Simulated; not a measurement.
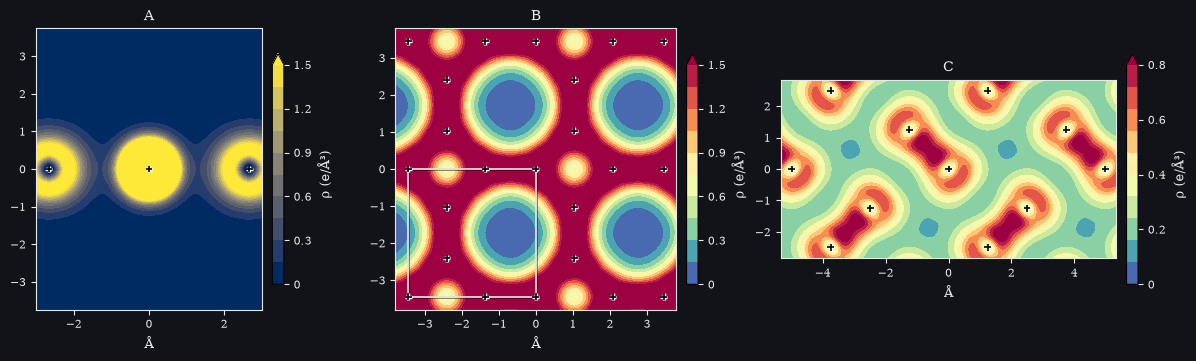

The valence electron density of 3 systems, each on a plane through atoms (crosses mark nuclei in the plane).

Level of theory: DFT PBE, scalar-relativistic, plane waves, PAW.

System 1: C, the (001) plane of the conventional cell. Space group P4/mmm; a structure generated by program, which may or may not match a known phase.

```
C
1.0
     3.44462    0.00000    0.00000
     0.00000    3.44462    0.00000
     0.00000    0.00000    4.43702
C
4
Cartesian
  0.6858 1.7223 0.0000
  2.7588 1.7223 0.0000
  1.7223 0.6858 0.0000
  1.7223 2.7588 0.0000
```

System 2: B, the (100) plane of the conventional cell. Space group Ia-3d; a structure generated by program, which may or may not match a known phase.

```
CELL_PARAMETERS angstrom
4.99132 0.00000 0.00000
0.00000 4.99132 0.00000
0.00000 0.00000 4.99132
ATOMIC_POSITIONS crystal
B 0.12500 0.12500 0.12500
B 0.62500 0.62500 0.62500
B 0.87500 0.37500 0.12500
B 0.37500 0.87500 0.62500
B 0.37500 0.12500 0.87500
B 0.87500 0.62500 0.37500
B 0.12500 0.87500 0.37500
B 0.62500 0.37500 0.87500
B 0.37500 0.37500 0.37500
B 0.87500 0.87500 0.87500
B 0.62500 0.12500 0.37500
B 0.12500 0.62500 0.87500
B 0.12500 0.37500 0.62500
B 0.62500 0.87500 0.12500
B 0.37500 0.62500 0.12500
B 0.87500 0.12500 0.62500
```

System 3: YbCl$_{2}$, the (100) plane of the conventional cell. Space group P4/mmm; a structure generated by program, which may or may not match a known phase; computed without spin polarisation; no Hubbard U on the f states and no spin–orbit coupling.

**Which map belongs to which system?**

Panel A is system 3, YbCl$_{2}$: the plane holds Yb and Cl. Yb–Cl (2.66 Å): ρ is about 0.29 e/Å³ halfway. Panel B is system 1, C: the plane holds C. C–C (1.37 Å): the density is about 2.2 e/Å³ at the midpoint. Panel C is system 2, B: the plane holds B. B–B (1.76 Å): the density is about 0.85 e/Å³ at the midpoint.

Run times: 3 timed runs behind this (PBE cell relaxation; inputs of 3 to 8 atoms) took 9.8 to 78 s of wall time each, on one thread of Arm Neoverse V1. Launch command of the longest: `dft run input.yaml --threads 1 --pin off --max-ram 2560MiB --backend cpu --events-out ev --progress --plain --runs-dir out`. The hosts were shared, so the times are rough. The program was a development build.
